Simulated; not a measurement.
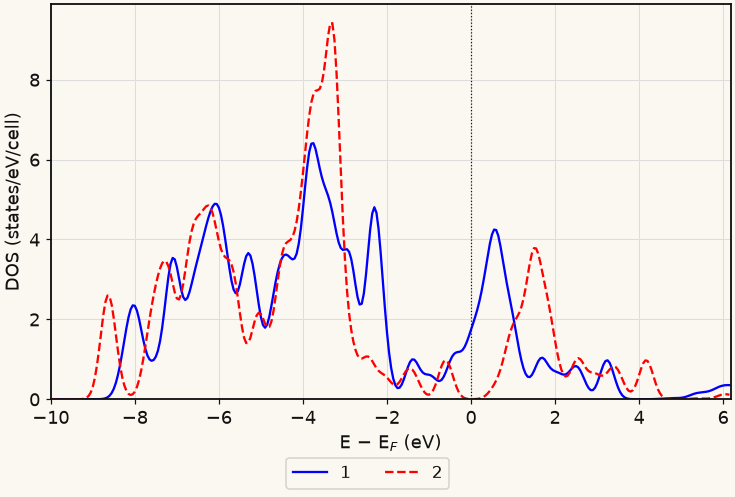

Densities of states of two runs on FeF₃, space group Pm-3m, 4 atoms in the cell, each from its own Fermi level, built from the levels of each run's k mesh with Gaussians 0.4 eV wide, which blur the band edges.

Base run: DFT with r2SCAN, PAW plane waves, spin-polarised, 5×5×5 k mesh, 500 eV cutoff, Gaussian smearing of 0.049 eV.

The second run changes scf.lower_state_search from the default to standard, scf.occupations.method from gaussian to cold, scf.occupations.width from 0.0491 eV to 0.005 eV and hamiltonian.xc from r2scan to lda.

Q: Which curve is the changed run?

A: Curve 1. The base run has a gap of 1.19 eV on its mesh and moments of 5.0 μB in all; the changed run has no gap on its mesh and moments of 4.2 μB in all. The moments shrink in the changed run, which shifts the two spins' states against each other.

On the base run: Gaps of Fe, Co and Ni magnets come out somewhat low on these PAW datasets. The structure was built from a prototype or by substitution, so it need not be a known phase.

Run times: of two timed runs behind this (inputs of 4 atoms), the shorter took 1.9 s of wall time and the longer 4.7 s, on one thread of Intel Xeon 6975P-C (Granite Rapids). The hosts were shared with other jobs. The program was a development build.
